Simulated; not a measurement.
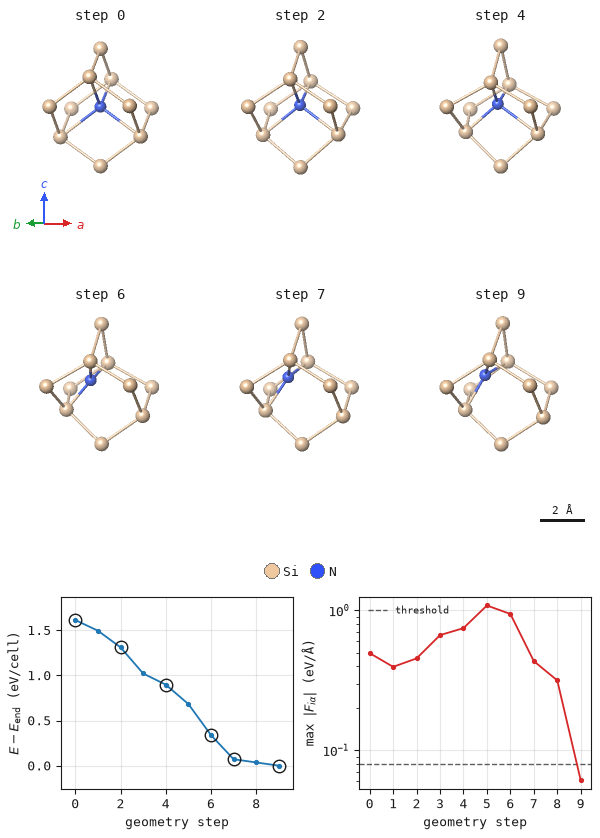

Frames of a relaxation of a defect cell of composition Si₁₆N, marked on the history of the run. Style: ball-and-stick. Shown: the atoms within 4.2 Å of the atom that moves most (axes of the conventional cell (4 times the calculation's cell) (origin shifted)), from a free direction. Lengths and directions refer to the drawn axes.

It is an interstitial N in diamond Si. The run prepares the start of a later molecular dynamics calculation, from a guessed geometry.

Theory: DFT PBE-D3(BJ), scalar-relativistic, plane waves, PAW.

Input file:
```yaml
accuracy: low
crystal:
  lattice:
    - [0.0, 5.43, 5.43]
    - [5.43, 0.0, 5.43]
    - [5.43, 5.43, 0.0]
  atoms:
    - { symbol: Si, position: [0.0, 0.0, 0.0] }
    - { symbol: Si, position: [0.125, 0.125, 0.125] }
    - { symbol: Si, position: [0.0, 0.0, 0.5] }
    - { symbol: Si, position: [0.125, 0.125, 0.625] }
    - { symbol: Si, position: [0.0, 0.5, 0.0] }
    - { symbol: Si, position: [0.125, 0.625, 0.125] }
    - { symbol: Si, position: [0.0, 0.5, 0.5] }
    - { symbol: Si, position: [0.125, 0.625, 0.625] }
    - { symbol: Si, position: [0.5, 0.0, 0.0] }
    - { symbol: Si, position: [0.625, 0.125, 0.125] }
    - { symbol: Si, position: [0.5, 0.0, 0.5] }
    - { symbol: Si, position: [0.625, 0.125, 0.625] }
    - { symbol: Si, position: [0.5, 0.5, 0.0] }
    - { symbol: Si, position: [0.625, 0.625, 0.125] }
    - { symbol: Si, position: [0.5, 0.5, 0.5] }
    - { symbol: Si, position: [0.625, 0.625, 0.625] }
    - { symbol: "N", position: [0.2511107, 0.2462007, 0.7544706], spin: 1.0 }
magnetization:
  spin_polarized: true
basis:
  ecutwfc: 420.0
kpoints:
  mp_grid: { grid: [2, 2, 2] }
hamiltonian:
  xc: pbe
  dispersion: d3bj
scf:
  occupations: { method: fermi_dirac, width: 0.05 }
  lower_state_search: "off"
relax:
  f_tol: 0.08
  max_steps: 25
  adjacent_minimum: "off"
```

Run as
```bash
dft run input.yaml --threads 1 --pin off --max-ram 3072MiB --backend cpu --events-out ev --progress --plain --runs-dir out
```

Describe the path.

The largest move is that of N17, 0.88 Å along [−1 1 1]. Largest moves by element: N 0.88 Å, Si 0.37 Å. The cell doesn't change. Near-neighbour distances that change, for instance: Si8–N17 2.375 → 3.411 Å, Si4–N17 2.363 → 1.861 Å, Si12–N17 2.345 → 1.860 Å, Si2–N17 2.323 → 1.862 Å. After 9 geometry steps the energy has fallen by 1.613 eV per cell of the calculation. Largest force component: 0.5 eV/Å at the start, 0.061 eV/Å at the end. The program noted that the starting moments weren't kept. The run may lie on a higher electronic state than the lowest, so the end point isn't shown to be the ground-state structure. From step 0 to 2: Si2 moves most (0.17 Å), energy −0.302 eV per cell of the calculation. From step 2 to 4: Si2 moves most (0.25 Å), energy −0.414 eV per cell of the calculation. From step 4 to 6: N17 moves most (0.35 Å), energy −0.559 eV per cell of the calculation. From step 6 to 7: N17 moves most (0.19 Å), energy −0.267 eV per cell of the calculation. From step 7 to 9: N17 moves most (0.19 Å), energy −71.2 meV per cell of the calculation.

| step | E − E(0), meV/atom | largest force component, eV/Å |
| --- | --- | --- |
| 0 | 0.00 | 0.4951 |
| 1 | -6.94 | 0.3954 |
| 2 | -17.78 | 0.4543 |
| 3 | -34.82 | 0.6663 |
| 4 | -42.11 | 0.7475 |
| 5 | -54.73 | 1.0852 |
| 6 | -75.00 | 0.9442 |
| 7 | -90.70 | 0.4345 |
| 8 | -92.80 | 0.3162 |
| 9 | -94.89 | 0.0612 |

Limits of the set-up: the k-point mesh may be coarse for a cell with partly filled bands; the program's low-accuracy preset was used; the periodic images lie only 7.7 Å apart, so the values are limited by the cell's size.

Cost: the PBE-D3(BJ) relaxation behind this (17 atoms in its input) took 4.1 min of wall time on one thread of Arm Neoverse V1, with a peak memory of 0.7 GiB. The host was shared, so the time is rough. The program was a development build.
